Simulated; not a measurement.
# Geometry relaxation of C (part 2 of 2)

The same run, continued: C (Fd-3m, 2 atoms in the cell); DFT, RPBE, plane waves, PAW, no spin polarisation; cutoff 420 eV, 14×14×14 k-mesh, Fermi–Dirac smearing of 0.02 eV. The structure was built on a prototype by a generator; it need not be a known phase.

Geometry of the input (Å; fractional positions):
```
0.0000  2.0104  2.0104
2.0104  0.0000  2.0104
2.0104  2.0104  0.0000
C  -0.1250  -0.1250  -0.1250
C  0.1250  0.1250  0.1250
```

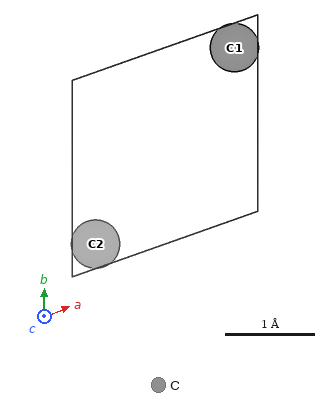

The geometry at step 3 of the log (ball-and-stick view of the cell of the calculation, along the c axis; atoms are numbered from 1 in the order of the input).

### Output, continued
```
relax step   6: F+E_penalty+E_count = -504.09932147 eV  Δ(F+E_penalty+E_count) = +5.556e-3 eV  max|allowed force component| = 6.014e-17 eV/Å  Δτ_max = 0.0000 Å  P = -0.668 GPa  Ω = 11.572 Å³  stress off target by 6.68e-1 GPa  SCF on the basis re-selected at this cell (its energy is not comparable with the rows above)  (6 SCF iters)
basis re-selected at this cell: Δ(F+E_penalty+E_count) = +5.556e-3 eV, ΔP = -0.685 GPa vs the last step (what re-selecting the basis moved, of the pressure what is left beyond the Pulay correction that the steps carried, after the strain that the cell walked since its last selection, with what the two solves' SCF thresholds leave and, on support functions, any second-order correction that the steps lacked; it is no measure of the basis error at this ecutwfc). The dense FFT grid was sized anew with the basis: this SCF ran on 18×18×18 points, the steps before it on 20×20×20, so part of this shift can come from that change (see relax.cell in the input reference). This SCF's stress stands 6.68e-1 GPa from its target on what of the cell is left free (relax.cell.stress_tol is 5.00e-2 GPa) and its largest allowed force component is 6.01e-17 eV/Å (relax.f_tol is 5.00e-3 eV/Å): not within both, so this SCF does not close the relaxation
Crystal: 2 atoms, lattice volume = 11.554 Å³
iter 1 solved again at ethr=1.82e-7 eV; its pass at ethr=3.10e-3 eV (dr2=1.46e-5 eV) is discarded
SCF iter   1: F=—  HF=-504.099464 eV  |F-HF|=—  |Δ(HF+E_count)|=         —  Δρ=3.79e-4  dr2=1.42e-5  ethr=1.82e-7  ⟨swp⟩=1.0  Hψ=5942  notcnv=0
preconditioner: auto → none  [insulator: Δε(μ)=4.097 eV  Ē_g=19.428 eV  σ=0.020 eV  W_gap=1.00  n_scr=0 (ndim 8)  ℏωp=30.9 eV  f_vac=0.000  D(μ)=0.00/eV (n_scr^D=0)  ε∞_Penn≈3.5]
SCF iter   2: F=—  HF=-504.099461 eV  |F-HF|=—  |Δ(HF+E_count)|=   3.31e-6  Δρ=1.60e-4  dr2=2.67e-6  ethr=1.78e-7  ⟨swp⟩=1.0  Hψ=832  notcnv=0
iter 3 did not close the SCF: its close was put off for the readings that it lacked (scf_convergence_deferred on its scf_iter line)
SCF iter   3: F=-504.099460 eV  HF=-504.099460 eV  |F-HF|=1.77e-8  |Δ(HF+E_count)|=   4.11e-7  Δρ=1.31e-5  dr2=1.15e-8  ethr=3.33e-8  ⟨swp⟩=2.0  Hψ=1248  notcnv=0
iter 4 did not close the SCF: its close was put off for the readings that it lacked (scf_convergence_deferred on its scf_iter line)
SCF iter   4: F=-504.099460 eV  HF=-504.099460 eV  |F-HF|=1.47e-10  |Δ(HF+E_count)|=   2.03e-8  Δρ=2.14e-6  dr2=4.28e-10  ethr=1.44e-10  ⟨swp⟩=2.0  Hψ=1245  notcnv=0
iter 5 did not close the SCF: its close was put off for the readings that it lacked (scf_convergence_deferred on its scf_iter line)
SCF iter   5: F=-504.099460 eV  HF=-504.099460 eV  |F-HF|=7.96e-13  |Δ(HF+E_count)|=  1.09e-10  Δρ=1.67e-7  dr2=1.90e-12  ethr=5.35e-12  ⟨swp⟩=2.0  Hψ=1245  notcnv=0
SCF iter   6: F=-504.099460 eV  HF=-504.099460 eV  |F-HF|=5.68e-14  |Δ(HF+E_count)|=  1.14e-12  Δρ=8.42e-9  dr2=3.60e-15  ethr=1.00e-12  ⟨swp⟩=1.0  Hψ=2080  notcnv=0
SCF 7 converged in 6 iterations: F = -504.099460 eV  dr2 = 3.60e-15
relax step   7: F+E_penalty+E_count = -504.09946042 eV  Δ(F+E_penalty+E_count) = -1.390e-4 eV  max|allowed force component| = 1.203e-16 eV/Å  Δτ_max = 0.0000 Å  P = +0.004 GPa  Ω = 11.554 Å³  energy of the carried Pulay correction = +1.010e-4 eV  (6 SCF iters, dr2 threshold 2.00e-7 eV, accepted)
iter 1 solved again at ethr=2.29e-8 eV; its pass at ethr=3.10e-3 eV (dr2=1.83e-6 eV) is discarded
SCF iter   1: F=—  HF=-504.099397 eV  |F-HF|=—  |Δ(HF+E_count)|=         —  Δρ=8.17e-6  dr2=1.09e-9  ethr=2.29e-8  ⟨swp⟩=3.5  Hψ=8085  notcnv=0
preconditioner: auto → none  [insulator: Δε(μ)=4.096 eV  Ē_g=19.429 eV  σ=0.020 eV  W_gap=1.00  n_scr=0 (ndim 8)  ℏωp=30.9 eV  f_vac=0.000  D(μ)=0.00/eV (n_scr^D=0)  ε∞_Penn≈3.5]
SCF iter   2: F=—  HF=-504.099397 eV  |F-HF|=—  |Δ(HF+E_count)|=   2.67e-7  Δρ=4.10e-6  dr2=2.51e-10  ethr=1.36e-11  ⟨swp⟩=2.2  Hψ=1246  notcnv=0
iter 3 did not close the SCF: its close was put off for the readings that it lacked (scf_convergence_deferred on its scf_iter line)
SCF iter   3: F=-504.099397 eV  HF=-504.099397 eV  |F-HF|=2.73e-12  |Δ(HF+E_count)|=  8.19e-10  Δρ=1.97e-7  dr2=8.76e-13  ethr=3.14e-12  ⟨swp⟩=2.0  Hψ=1245  notcnv=0
iter 4 did not close the SCF: its close was put off for the readings that it lacked (scf_convergence_deferred on its scf_iter line)
SCF iter   4: F=-504.099397 eV  HF=-504.099397 eV  |F-HF|=1.14e-13  |Δ(HF+E_count)|=  3.07e-12  Δρ=7.34e-9  dr2=1.54e-15  ethr=1.00e-12  ⟨swp⟩=1.0  Hψ=832  notcnv=0
iter 5 did not close the SCF: its close was put off for the readings that it lacked (scf_convergence_deferred on its scf_iter line)
SCF iter   5: F=-504.099397 eV  HF=-504.099397 eV  |F-HF|=1.14e-13  |Δ(HF+E_count)|=  1.14e-13  Δρ=1.67e-9  dr2=1.16e-16  ethr=1.00e-12  ⟨swp⟩=1.0  Hψ=832  notcnv=0
iter 6 did not close the SCF: its close was put off for the readings that it lacked (scf_convergence_deferred on its scf_iter line)
SCF iter   6: F=-504.099397 eV  HF=-504.099397 eV  |F-HF|=2.84e-13  |Δ(HF+E_count)|=  5.68e-14  Δρ=3.68e-10  dr2=3.05e-18  ethr=1.00e-12  ⟨swp⟩=1.0  Hψ=832  notcnv=0
SCF iter   7: F=-504.099397 eV  HF=-504.099397 eV  |F-HF|=0.00e0  |Δ(HF+E_count)|=  1.71e-13  Δρ=7.83e-11  dr2=1.40e-19  ethr=1.00e-12  ⟨swp⟩=1.3  Hψ=2118  notcnv=0
SCF 8 converged in 7 iterations: F = -504.099397 eV  dr2 = 1.40e-19
relax step   8: F+E_penalty+E_count = -504.09939701 eV  Δ(F+E_penalty+E_count) = +6.341e-5 eV  max|allowed force component| = 1.758e-16 eV/Å  Δτ_max = 0.0000 Å  P = -0.006 GPa  Ω = 11.554 Å³  stress off target by 6.01e-3 GPa  SCF on the basis re-selected at this cell (its energy is not comparable with the rows above)  (7 SCF iters)
```

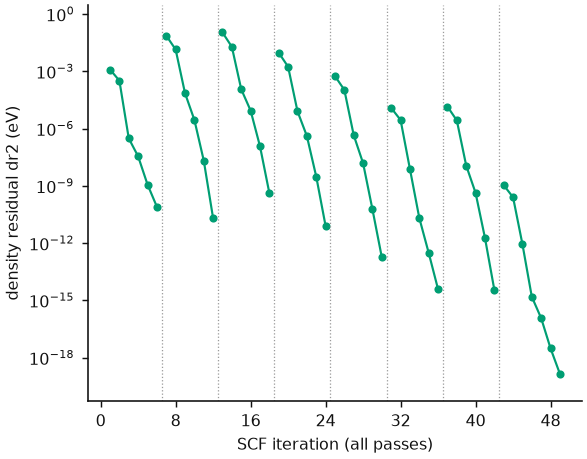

Convergence of the self-consistent field: density residual dr2 against the SCF iteration. The dotted lines part the SCF passes of the relaxation: geometry steps, rejected trials and re-solves on a re-selected basis. The 8 passes take 6 to 7 iterations each, 49 in all.

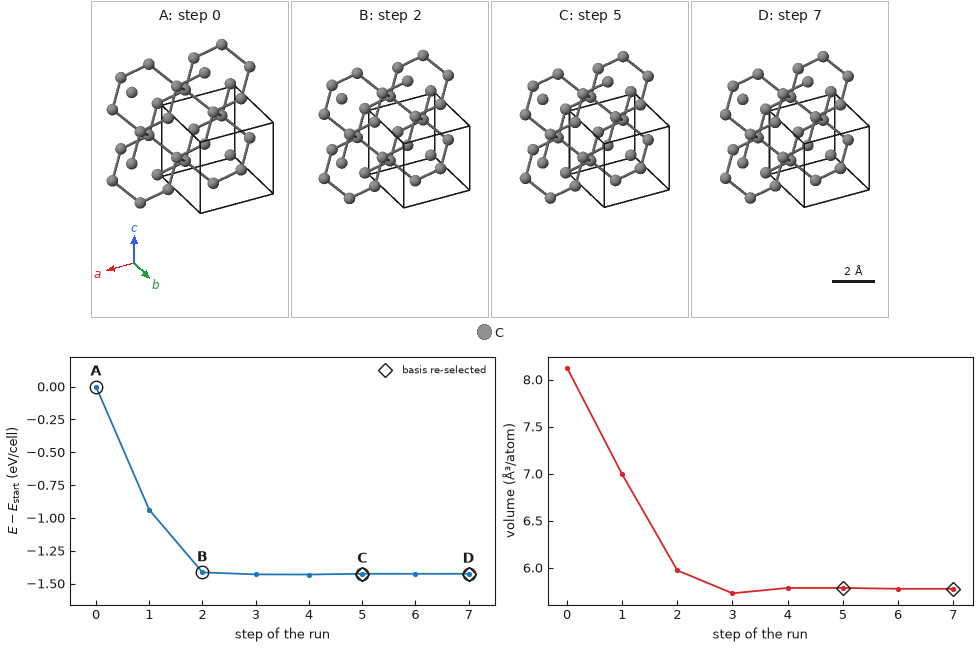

Frames of the relaxation (ball-and-stick view of the cell 4 times as large as that of the calculation, set on its symmetry axes, repeated 2 × 1 × 2, seen at an oblique angle) above the curves, on which the letters mark them (the first geometry is step 0 here and step 1 in the log).

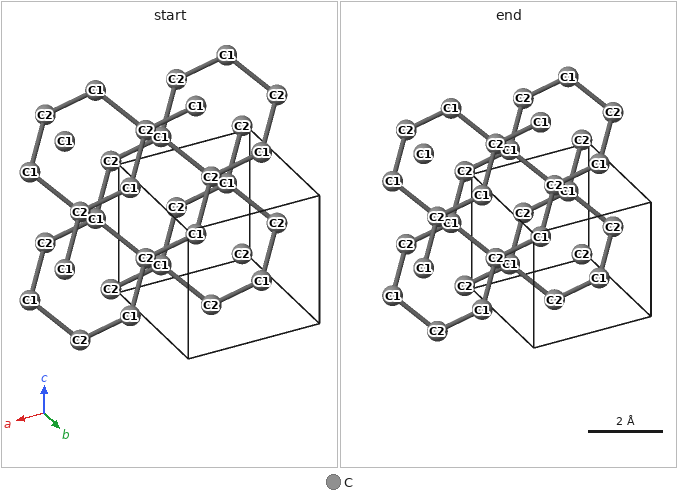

Before (left) and after (right) the relaxation, at one scale (ball-and-stick view of the cell 4 times as large as that of the calculation, set on its symmetry axes, repeated 2 × 1 × 2, seen at an oblique angle). Over 5 geometry steps the energy falls by 1.426 eV per cell of the calculation. All forces vanish by symmetry, so only the cell relaxes. The pressure goes from −73.34 to −0.01 GPa. No atom moves by more than 0.005 Å relative to the cell. The drawn cell changes as follows: a = b = c 4.021 → 3.589 Å (−10.7 %); the volume changes by −28.9 %. Among the contacts that change: C1–C2 1.741 → 1.554 Å. The space group stays Fd-3m (No. 227). The energy change given includes the shifts at the re-selections in mid-walk, which come without any move. A last SCF at the same geometry on a re-selected plane-wave basis shifts the energy by +0.1 meV per cell of the calculation. (Atoms are counted from 1 in the order of the input.)

```
basis re-selected at this cell: Δ(F+E_penalty+E_count) = +6.341e-5 eV, ΔP = -0.010 GPa vs the last step (what re-selecting the basis moved, of the pressure what is left beyond the Pulay correction that the steps carried, after the strain that the cell walked since its last selection, with what the two solves' SCF thresholds leave and, on support functions, any second-order correction that the steps lacked; it is no measure of the basis error at this ecutwfc). This SCF's stress stands 6.01e-3 GPa from its target on what of the cell is left free (relax.cell.stress_tol is 5.00e-2 GPa) and its largest allowed force component is 1.76e-16 eV/Å (relax.f_tol is 5.00e-3 eV/Å): within both
SCF converged after 7 iterations
Free energy (F): -504.099397 eV
Harris-Foulkes:  -504.099397 eV  (|F-HF|=0.00e0)
Internal energy: -504.099397 eV  (E = F + TS)
E sigma→0 (E₀):  -504.099397 eV
Fermi energy:    15.151638 eV
--- Per-component energies (eV) ---
  E_band       = 33.642813
  E_kinetic    = 183.144704
  E_local      = -122.392404  (includes V_loc(G=0)·N_el)
  E_nonlocal   = 51.917757
  E_hartree    = 26.978713
  E_xc         = -97.309820
  E_vxc        = -120.674841  (∫ρ·V_xc dr)
  E_paw        = -200.569460  (= ΣΔE_a)
  E_vpaw       = -12.309848  (= ΣTr[D̂ρ^β])
  E_aug_tail   = 0.000019  (compensation charges beyond the density's cutoff)
  E_ewald      = -345.839277
  E_core_change = -0.029629  (= ΣΔE_core)
  E_smearing   = -0.000000  (= −TS)
  E_closure    = 0.000000  (closes the sum)
  Σ components = -504.099397   (vs F -504.099397, Δ=0.00e0)
--- Forces (eV/Å), atoms counted from 1 ---
  atom   1  C      0.00000000    -0.00000000    -0.00000000
  atom   2  C     -0.00000000    -0.00000000     0.00000000
  max |Σ_I F_I| component: 1.53e-16 eV/Å
--- Stress (GPa, compression-positive) ---
       -0.006006      -0.000000      -0.000000
       -0.000000      -0.006006      -0.000000
       -0.000000      -0.000000      -0.006006
  P = ⅓ Tr σ = -0.0060 GPa (-0.060 kbar)
--- Relaxed structure (6 steps of the walk, 6 accepted, 2 SCFs on fresh bases) ---
  F+E_penalty+E_count = -504.09939701 eV   max|allowed force component| = 1.758e-16 eV/Å   (the final SCF, on the basis selected at the relaxed cell)
  cell:  # Å, volume = 11.5538 Å³
    - [-1.4756681734792967e-33, 1.7943128432035051, 1.7943128432035051]
    - [1.7943128432035051, -4.557962877401876e-34, 1.7943128432035051]
    - [1.7943128432035051, 1.7943128432035051, -7.961518801400005e-37]
  atoms:
    - { symbol: C, position: [-0.12499999999999999, -0.12499999999999999, -0.12499999999999999] }
    - { symbol: C, position: [0.12499999999999999, 0.12499999999999999, 0.12499999999999999] }
```

### Trajectory as extended XYZ (Å, eV, eV/Å), 8 frames, from step=1 to step=8
```
2
Lattice="0.0000 2.0104 2.0104 2.0104 0.0000 2.0104 2.0104 2.0104 0.0000" Properties=species:S:1:pos:R:3:forces:R:3 step=1 energy=-502.67396 pressure_GPa=-73.34
C    -0.5026   -0.5026   -0.5026    0.0000   0.0000   0.0000
C     0.5026    0.5026    0.5026    0.0000   0.0000   0.0000
2
Lattice="0.0000 1.9124 1.9124 1.9124 0.0000 1.9124 1.9124 1.9124 0.0000" Properties=species:S:1:pos:R:3:forces:R:3 step=2 energy=-503.61198 pressure_GPa=-55.07
C    -0.4781   -0.4781   -0.4781    0.0000   0.0000   0.0000
C     0.4781    0.4781    0.4781    0.0000   0.0000   0.0000
2
Lattice="0.0000 1.8144 1.8144 1.8144 0.0000 1.8144 1.8144 1.8144 0.0000" Properties=species:S:1:pos:R:3:forces:R:3 step=3 energy=-504.08843 pressure_GPa=-12.44
C    -0.4536   -0.4536   -0.4536    0.0000   0.0000   0.0000
C     0.4536    0.4536    0.4536    0.0000   0.0000   0.0000
2
Lattice="0.0000 1.7893 1.7893 1.7893 0.0000 1.7893 1.7893 1.7893 0.0000" Properties=species:S:1:pos:R:3:forces:R:3 step=4 energy=-504.10388 pressure_GPa=4.22
C    -0.4473   -0.4473   -0.4473    0.0000   0.0000   0.0000
C     0.4473    0.4473    0.4473    0.0000   0.0000   0.0000
2
Lattice="0.0000 1.7953 1.7953 1.7953 0.0000 1.7953 1.7953 1.7953 0.0000" Properties=species:S:1:pos:R:3:forces:R:3 step=5 energy=-504.10488 pressure_GPa=0.02
C    -0.4488   -0.4488   -0.4488    0.0000   0.0000   0.0000
C     0.4488    0.4488    0.4488    0.0000   0.0000   0.0000
2
Lattice="0.0000 1.7953 1.7953 1.7953 0.0000 1.7953 1.7953 1.7953 0.0000" Properties=species:S:1:pos:R:3:forces:R:3 step=6 energy=-504.09932 pressure_GPa=-0.67
C    -0.4488   -0.4488   -0.4488    0.0000   0.0000   0.0000
C     0.4488    0.4488    0.4488    0.0000   0.0000   0.0000
2
Lattice="0.0000 1.7943 1.7943 1.7943 0.0000 1.7943 1.7943 1.7943 0.0000" Properties=species:S:1:pos:R:3:forces:R:3 step=7 energy=-504.09946 pressure_GPa=0.00
C    -0.4486   -0.4486   -0.4486    0.0000   0.0000   0.0000
C     0.4486    0.4486    0.4486    0.0000   0.0000   0.0000
2
Lattice="0.0000 1.7943 1.7943 1.7943 0.0000 1.7943 1.7943 1.7943 0.0000" Properties=species:S:1:pos:R:3:forces:R:3 step=8 energy=-504.09940 pressure_GPa=-0.01
C    -0.4486   -0.4486   -0.4486    0.0000   0.0000   0.0000
C     0.4486    0.4486    0.4486    0.0000   0.0000   0.0000
```

### Key numbers

```json
{"quantity": "outcome", "value": "converged"}
{"quantity": "space group (tolerance 0.01 Å)", "value": "Fd-3m (227)"}
{"quantity": "electrons treated", "value": "8"}
{"quantity": "free energy", "value": "−504.0994 eV"}
{"quantity": "Fermi energy", "value": "15.152 eV"}
{"quantity": "pressure", "value": "−0.01 GPa"}
{"quantity": "final volume", "value": "11.55 Å³"}
{"quantity": "largest force (length of the vector) at the end", "value": "under 0.001 eV/Å"}
{"quantity": "final cell", "value": "a = 2.538 Å, b = 2.538 Å, c = 2.538 Å, α = 60.00°, β = 60.00°, γ = 60.00°"}
{"quantity": "hardware", "value": "2 threads of Arm Neoverse V1, 24 GiB of memory available, shared host"}
{"quantity": "wall time", "value": "4.3 s (CPU time 7.9 s)"}
{"quantity": "peak memory", "value": "0.27 GiB"}
```

Settings noted for this run: hamiltonian.xc = "rpbe", scf.algorithm = "density_mixing".
